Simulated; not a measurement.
**Geometry relaxation, with input and output: Si$_{52}$C$_{12}$ (part 3 of 3)**

The same run, continued: Si$_{52}$C$_{12}$ (64 atoms in the cell); DFT, PBEsol, PAW, plane waves; cutoff 420 eV, 1×1×1 k-mesh, Fermi–Dirac smearing of 0.01 eV. The structure was built on a prototype by a generator.

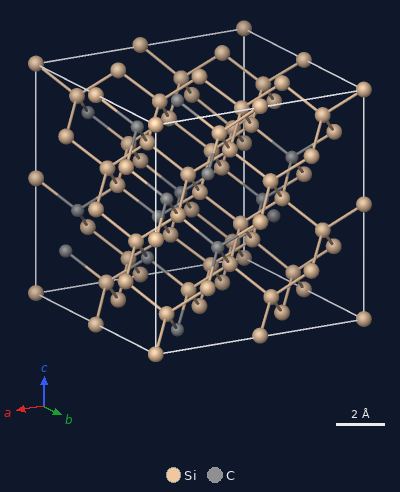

The starting structure (ball-and-stick view of the cell of the calculation, seen at an oblique angle).

Output, continued
```
--- Forces (eV/Å), atoms counted from 1 ---
  atom   1  Si    -0.00820505    -0.00180761    -0.00841615
  atom   2  Si    -0.00872957    -0.00031299    -0.00491092
  atom   3  Si     0.00122620     0.00757443     0.00359244
  atom   4  Si     0.00396597     0.00333649    -0.00640494
  atom   5  Si    -0.00470133    -0.00019065    -0.00660763
  atom   6  Si     0.01715072     0.00692246     0.01087997
  atom   7  Si     0.00618655    -0.00131278    -0.00073936
  atom   8  Si    -0.00981581     0.01976105     0.00540858
  atom   9  Si     0.01088482     0.00699407    -0.00135766
  atom  10  Si     0.00430879     0.00191780    -0.00013342
  atom  11  Si     0.00421171    -0.00658073     0.00002894
  atom  12  Si     0.00343954     0.00254002     0.00060627
  atom  13  Si    -0.00289207    -0.00075734    -0.00132486
  atom  14  Si    -0.00080762     0.00750460    -0.00875024
  atom  15  Si    -0.00453620    -0.00232118    -0.00145808
  atom  16  Si    -0.00478457    -0.00084809     0.00294135
  atom  17  Si     0.00060609     0.00201527     0.00508351
  atom  18  Si    -0.00468494     0.00451599    -0.00105015
  atom  19  Si     0.00757325     0.01016874    -0.00554023
  atom  20  Si    -0.00024813    -0.00061794    -0.00391005
  atom  21  Si    -0.00559027     0.01830329     0.01479896
  atom  22  Si    -0.00633767    -0.00683916     0.00237737
  atom  23  Si    -0.00227264     0.00008388    -0.00675644
  atom  24  Si     0.00321665    -0.00316475     0.00027835
  atom  25  Si     0.00397979     0.00060414     0.00444601
  atom  26  Si    -0.01061841    -0.01168775     0.00510280
  atom  27  Si     0.00403935    -0.00827631     0.01573477
  atom  28  Si    -0.00557052    -0.00244843     0.00237757
  atom  29  Si     0.00413593    -0.00484999    -0.00657442
  atom  30  Si    -0.00329179    -0.00304329    -0.00375999
  atom  31  Si     0.00094398    -0.00206962    -0.00571104
  atom  32  Si    -0.00728787     0.00098168     0.00930690
  atom  33  Si    -0.00440356    -0.00858839    -0.00118788
  atom  34  Si     0.00110547    -0.00971494     0.01526455
  atom  35  Si    -0.00115469     0.00160421    -0.00068708
  atom  36  Si     0.00662024    -0.00083653    -0.00312434
  atom  37  Si     0.00425610    -0.00633433    -0.00627973
  atom  38  Si     0.00264676    -0.00282320     0.00279312
  atom  39  Si     0.00119142    -0.00632684     0.00689714
  atom  40  Si     0.00927713    -0.01055040    -0.01191201
  atom  41  Si     0.00122590    -0.00046319     0.00112948
  atom  42  Si    -0.00821750     0.00580833     0.01093134
  atom  43  Si    -0.00279708    -0.00085200     0.00492000
  atom  44  Si    -0.00037997     0.00519420     0.00262913
  atom  45  Si     0.00022575    -0.00490956    -0.00293580
  atom  46  Si     0.00523249     0.00303427     0.00159515
  atom  47  Si     0.00689440     0.00573124    -0.00282532
  atom  48  Si     0.00426537     0.00349771    -0.00577004
  atom  49  Si     0.00354509     0.00238545     0.00008602
  atom  50  Si     0.00131674    -0.00198370     0.00466058
  atom  51  Si     0.00162241     0.00486039     0.00767870
  atom  52  Si    -0.00286155    -0.00064870    -0.00108129
  atom  53  C     -0.00318264    -0.00276460     0.00308387
  atom  54  C     -0.00728424     0.00342604     0.02419686
  atom  55  C     -0.00838081     0.01593845     0.00335399
  atom  56  C      0.00669032    -0.00088541    -0.01260230
  atom  57  C      0.00356023    -0.00653880    -0.00045401
  atom  58  C     -0.00312641    -0.00552504     0.00457561
  atom  59  C      0.00443794     0.01290657    -0.00256058
  atom  60  C     -0.00234150    -0.01349033    -0.01935828
  atom  61  C     -0.02106105    -0.00528910    -0.02829924
  atom  62  C      0.01364074     0.00877907     0.00698844
  atom  63  C      0.01386275    -0.01339957    -0.00511514
  atom  64  C     -0.01192141    -0.00733600    -0.00614912
  max |Σ_I F_I| component: 6.24e-7 eV/Å
--- Stress (GPa, compression-positive) ---
       -0.556326       2.539263      -1.060765
        2.539263       1.301430      -0.874822
       -1.060765      -0.874822      -0.757344
  P = ⅓ Tr σ = -0.0041 GPa (-0.041 kbar)
--- Band table (eV) ---
  k-point 0: bands = ["-7.5207", "-7.2444", "-7.0387", "-6.3551", "-5.8999", "-5.7735", "-5.4144", "-5.1982", "-4.7143", "-4.4633", "-4.3555", "-4.2203", "-3.7906", "-3.6688", "-3.5759", "-3.2428", "-3.0676", "-2.9607", "-2.6501", "-2.5197", "-2.4501", "-2.3262", "-2.2886", "-2.2392", "-2.1749", "-2.1387", "-2.1243", "-2.0614", "-2.0441", "-1.9680", "-1.9552", "-1.8906", "-0.9389", "-0.8011", "-0.6401", "-0.6137", "-0.4646", "-0.3566", "-0.1339", "-0.0918",
      "0.0135", "0.1766", "0.2847", "0.3245", "0.3677", "0.4752", "0.5375", "0.6128", "0.6654", "0.7483", "0.8054", "0.8513", "0.9111", "0.9716", "1.0780", "1.2759", "1.6963", "1.9447", "2.0113", "2.0792", "2.1694", "2.2141", "2.3442", "2.4523", "2.5436", "2.6509", "2.6673", "2.7196", "2.8160", "2.8976", "2.9955", "3.0220", "3.1271", "3.2434", "3.2676", "3.3087", "3.3825", "3.4194", "3.4584", "3.5253",
      "3.5474", "3.6276", "3.6705", "3.7364", "3.7770", "3.8130", "3.8602", "3.9531", "3.9681", "4.0112", "4.0682", "4.1602", "4.2201", "4.3001", "4.5340", "4.6089", "4.6428", "4.7601", "4.8132", "4.8231", "4.8927", "5.0275", "5.0565", "5.0943", "5.1498", "5.2073", "5.2858", "5.3052", "5.4243", "5.5008", "5.5819", "5.6410", "5.6923", "5.8807", "6.0641", "6.1617", "6.1883", "6.2765", "6.3963", "6.4536",
      "6.5760", "6.7162", "6.7945", "6.8649", "7.0101", "7.0745", "7.1470", "7.2243", "7.4782", "7.5902", "7.9387", "8.0423", "8.2723", "8.3511", "8.3884", "8.4600", "8.5721", "8.6269", "8.6768", "8.7255", "8.8217", "8.8724", "8.9154", "8.9212", "8.9736", "9.0487", "9.1532", "9.2372", "9.2640", "9.3140", "9.3776", "9.4451", "9.4901", "9.6632", "9.7258", "9.8056", "9.8626", "9.9502", "9.9963", "10.2036",
      "10.2419", "10.4134", "10.5023", "10.5738", "10.6554", "10.7746", "10.7867", "10.8311", "10.8830", "10.9718", "11.0023", "11.0415", "11.1263", "11.1941", "11.2546", "11.3616", "11.4384", "11.4626", "11.4802", "11.5466", "11.6020", "11.7045", "11.7508", "11.7942", "11.8271", "11.8989", "11.9817", "12.0445", "12.0569", "12.1325", "12.2616", "12.2924"]
--- Relaxed structure (17 steps of the walk, 14 accepted, 1 SCFs on fresh bases) ---
  F+E_penalty+E_count = -35257.05979960 eV   max|allowed force component| = 2.830e-2 eV/Å   (the final SCF, on the basis selected at the relaxed cell)
  cell:  # Å, volume = 1047.1945 Å³
    - [10.154902996773103, -5.74723125525775e-112, 2.3991215137431356e-112]
    - [-5.74723125525775e-112, 10.154902996773103, 2.619181276159351e-112]
    - [2.3991215137431356e-112, 2.619181276159351e-112, 10.154902996773103]
  atoms:
    - { symbol: Si, position: [0.9828069938920941, 0.02334838165776075, 0.019022633483178845] }
    - { symbol: Si, position: [-0.05231427374103427, -0.016917688468184124, 0.5163357452720344] }
    - { symbol: Si, position: [-0.019238634815380483, 0.5305356075478348, 0.9759321037873344] }
    - { symbol: Si, position: [1.0211986751568376, 0.5001266648167552, 0.48884927687077373] }
    - { symbol: Si, position: [0.5272867021610416, 0.9908999825627818, -0.003461712069645555] }
    - { symbol: Si, position: [0.4901886860261093, -0.0020302697503879964, 0.4791272393924863] }
    - { symbol: Si, position: [0.5090128014955234, 0.5140820107863825, 0.016264455043991738] }
    - { symbol: Si, position: [0.5333655482747195, 0.4602561742948464, 0.47925198766420607] }
    - { symbol: Si, position: [0.09896371051326745, 0.1735326890432901, 0.16473117607962112] }
    - { symbol: Si, position: [0.11304081811349233, 0.11733985409976494, 0.5993180897183199] }
    - { symbol: Si, position: [0.13288423517519585, 0.6167138394564079, 0.11583666866967125] }
    - { symbol: Si, position: [0.6358549112877583, 0.12007874622172904, 0.14729507526067914] }
    - { symbol: Si, position: [0.6437384158386295, 0.0853424041353229, 0.6348252986759138] }
    - { symbol: Si, position: [0.6762918478179827, 0.6450639710999854, 0.11442869464991422] }
    - { symbol: Si, position: [0.6407311823951932, 0.6126644192697259, 0.6078298567906375] }
    - { symbol: Si, position: [0.24990654804279563, 0.2554256302095333, 1.0057882496935924] }
    - { symbol: Si, position: [0.24180414048502258, 0.2488815913152066, 0.4627935670565605] }
    - { symbol: Si, position: [0.25507357728898505, 0.7670571204954032, -0.0016319825014613812] }
    - { symbol: Si, position: [0.22406219600834232, 0.726474608177072, 0.5160308826285422] }
    - { symbol: Si, position: [0.7644438137959002, 0.2502172066199934, 1.0148569344455582] }
    - { symbol: Si, position: [0.7480116350489961, 0.234614633613906, 0.47953681085298444] }
    - { symbol: Si, position: [0.741544256519984, 0.7839072730827693, 0.49708258347960826] }
    - { symbol: Si, position: [0.3905210541506278, 0.366988497785053, 0.1438447580699578] }
    - { symbol: Si, position: [0.3632068882367461, 0.37687080752613666, 0.610836959673345] }
    - { symbol: Si, position: [0.380666226018614, 0.8905724969280078, 0.13996994917120273] }
    - { symbol: Si, position: [0.3704910866311057, 0.8644577613289434, 0.6199600191790506] }
    - { symbol: Si, position: [0.8956660765758562, 0.40251003742520836, 0.15637965562418446] }
    - { symbol: Si, position: [0.8791272010678822, 0.37685754100992197, 0.6147295320942908] }
    - { symbol: Si, position: [0.8499427670971978, 0.8595350794666452, 0.10771477889855702] }
    - { symbol: Si, position: [0.2524202981912708, 0.03072765898693247, 0.27687137296036973] }
    - { symbol: Si, position: [0.24511232814594366, 1.0015941582409291, 0.7419293728789988] }
    - { symbol: Si, position: [0.24214476362848975, 0.48369817910363083, 0.26193829680875585] }
    - { symbol: Si, position: [0.21884758089156156, 0.5197279016754868, 0.7254928738959882] }
    - { symbol: Si, position: [0.7396134310884834, -0.020620104124746234, 0.2916428696208819] }
    - { symbol: Si, position: [0.7759611727906142, 0.523670252733777, 0.7646826202622693] }
    - { symbol: Si, position: [0.3806931139995627, 0.11975895906931991, 0.8779598730555032] }
    - { symbol: Si, position: [0.3886188530878339, 0.6133884994160017, 0.3809612051812807] }
    - { symbol: Si, position: [0.369771608429519, 0.6247694035410868, 0.8694432708426274] }
    - { symbol: Si, position: [0.8465405764077146, 0.10056657641149479, 0.8510893262438769] }
    - { symbol: Si, position: [0.8681326992744429, 0.628261838193718, 0.3569123881146776] }
    - { symbol: Si, position: [0.9924872059937744, 0.23525725859157662, 0.7437625246626176] }
    - { symbol: Si, position: [0.009168244149930692, 0.7587731343869344, 0.23082987201414287] }
    - { symbol: Si, position: [0.9715532693498552, 0.7457377074211917, 0.7376260207714755] }
    - { symbol: Si, position: [0.4989854272262143, 0.2301502497637084, 0.2906029912180978] }
    - { symbol: Si, position: [0.5121913945938977, 0.24916075485230074, 0.7423405235488999] }
    - { symbol: Si, position: [0.5271755433929752, 0.764690940216473, 0.26731720905843853] }
    - { symbol: Si, position: [0.5133454948692115, 0.7400276663123428, 0.7411687854798891] }
    - { symbol: Si, position: [0.1114923010010868, 0.37900666648734616, 0.8682302885829826] }
    - { symbol: Si, position: [0.11236031813118788, 0.8813297998640246, 0.3873158869188056] }
    - { symbol: Si, position: [0.10414323568966058, 0.8850546678241907, 0.8760356771765632] }
    - { symbol: Si, position: [0.6357699998074524, 0.38464573338020003, 0.8820223285719926] }
    - { symbol: Si, position: [0.666621449137346, 0.8568060031849318, 0.8631886123331678] }
    - { symbol: C, position: [0.10006133093649099, 0.627185659667807, 0.6208500474536421] }
    - { symbol: C, position: [0.7771207566884578, 0.7420006077524798, -0.031619677627689864] }
    - { symbol: C, position: [0.8505333829722296, 0.8714647930934406, 0.6386170657012709] }
    - { symbol: C, position: [0.7625429162046728, -0.03707936913417535, 0.7358959274503946] }
    - { symbol: C, position: [0.7956432712360656, 0.544527339183339, 0.21274314498344044] }
    - { symbol: C, position: [0.37349115627512974, 0.12535438538320612, 0.38237712440398225] }
    - { symbol: C, position: [0.8183937807043282, 0.07394722723439613, 0.42743004974724275] }
    - { symbol: C, position: [0.8691688830327118, 0.6495243756205477, 0.8772800315068647] }
    - { symbol: C, position: [1.0363652788212931, 0.3271436010016279, 0.24923515069779956] }
    - { symbol: C, position: [0.12187911044292517, 0.3790334307605146, 0.3620872919774881] }
    - { symbol: C, position: [0.6067829624834823, 0.3134226290360716, 0.4078147399829736] }
    - { symbol: C, position: [0.6127237743646996, 0.88159034311008, 0.38736062586520026] }
--- Löwdin populations: 64 sites ---
  site symbol       q [e]
     0     Si      3.9929
     1     Si      3.4207
     2     Si      3.6998
     3     Si      3.5307
     4     Si      3.9920
     5     Si      3.4614
     6     Si      3.9830
     7     Si      3.6481
     8     Si      3.6878
     9     Si      4.0334
    10     Si      3.9993
    11     Si      4.0277
    12     Si      3.6776
    13     Si      3.4737
    14     Si      4.0318
    15     Si      3.9754
    16     Si      3.5006
    17     Si      3.9399
    18     Si      3.7086
    19     Si      3.9516
    20     Si      3.3263
    21     Si      3.4947
    22     Si      4.0316
    23     Si      4.0078
    24     Si      3.9969
    25     Si      3.9999
    26     Si      3.3881
    27     Si      4.0101
    28     Si      3.7873
    29     Si      3.6882
    30     Si      3.9590
    31     Si      3.6582
    32     Si      3.6917
    33     Si      3.4189
    34     Si      3.7345
    35     Si      3.9389
    36     Si      4.0135
    37     Si      3.9673
    38     Si      3.7807
    39     Si      3.6835
    40     Si      3.9823
    41     Si      3.9255
    42     Si      3.2962
    43     Si      3.3919
    44     Si      3.9623
    45     Si      3.7016
    46     Si      3.9962
    47     Si      3.9905
    48     Si      4.0252
    49     Si      3.9866
    50     Si      3.9559
    51     Si      3.4445
    52      C      4.7808
    53      C      4.5633
    54      C      4.5678
    55      C      4.5638
    56      C      4.7991
    57      C      4.8440
    58      C      4.8491
    59      C      4.5717
    60      C      4.5594
    61      C      4.5131
    62      C      4.8936
    63      C      4.8317
  spilling = 0.010512 (of n_electrons = 256.000000)
```

Key numbers

```json
{"quantity": "outcome", "value": "converged"}
{"quantity": "space group (tolerance 0.01 Å)", "value": "P1 (1)"}
{"quantity": "electrons treated", "value": "256"}
{"quantity": "free energy", "value": "−35257.0598 eV"}
{"quantity": "Fermi energy", "value": "7.351 eV"}
{"quantity": "pressure", "value": "0.00 GPa"}
{"quantity": "largest force (length of the vector) at the end", "value": "0.035 eV/Å"}
{"quantity": "final cell", "value": "a = 10.155 Å, b = 10.155 Å, c = 10.155 Å, α = 90.00°, β = 90.00°, γ = 90.00°"}
{"quantity": "wall time", "value": "82 s (CPU time 8 min)"}
{"quantity": "peak memory", "value": "1.7 GiB"}
```

Remarks

The k-point mesh may be coarse for a cell of this size, so the results may not be converged.

Hardware: 7 threads of Arm Neoverse V2. The host was shared with other jobs. The program was a development build.
